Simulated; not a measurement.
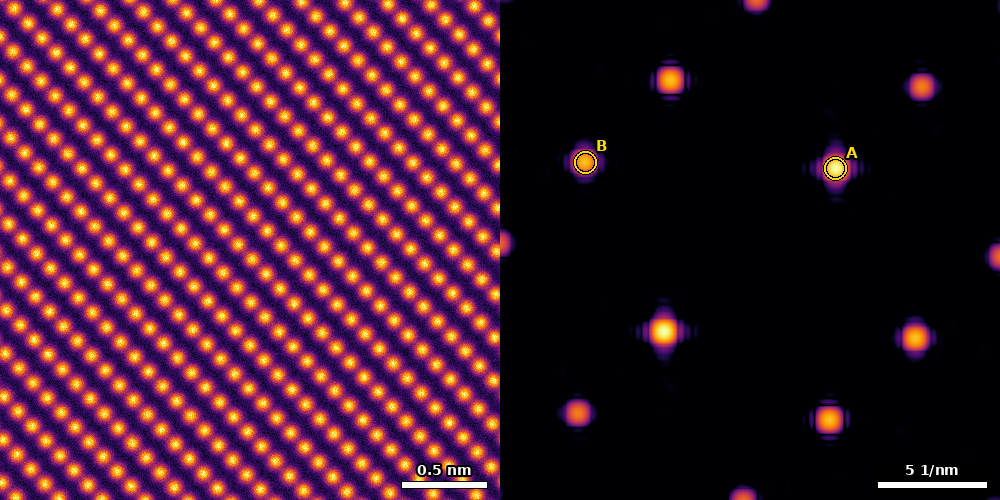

HAADF-like image of Re (Pm-3m, No. 221) along [221]. Simulated incoherent Z contrast: every atom adds Z^1.8 spread by a probe of 0.70 Å full width; channelling and multiple scattering are left out. The probe carries 25 % of its weight in a tail 2.5 times as wide. The display is stretched by a gamma of 0.65; percentages refer to the linear signal. Shot noise was added. Model: the input geometry of a calculation; the starting structure was generated, so it need not be a known form of this composition.

The right panel is the modulus of the image's Fourier transform on a logarithmic scale.

a = 2.588 Å, b = 2.588 Å, c = 2.588 Å, α = 90.00°, β = 90.00°, γ = 90.00°

### Index the marked spots and give their plane spacings (the zone axis points at the viewer; indices equivalent by symmetry, or all signs reversed, are as good).

A: (1 -1 0), d = 1.83 Å; B: (0 1 -2), d = 1.16 Å. A and B enclose 108°, and every spot obeys the zone law hu + kv + lw = 0 for [221].

The calculation behind this needed 1.4 s of wall time on 2 threads of Intel Xeon Platinum 8488C (Sapphire Rapids). The host was shared, so the time is rough. The program was a development build.
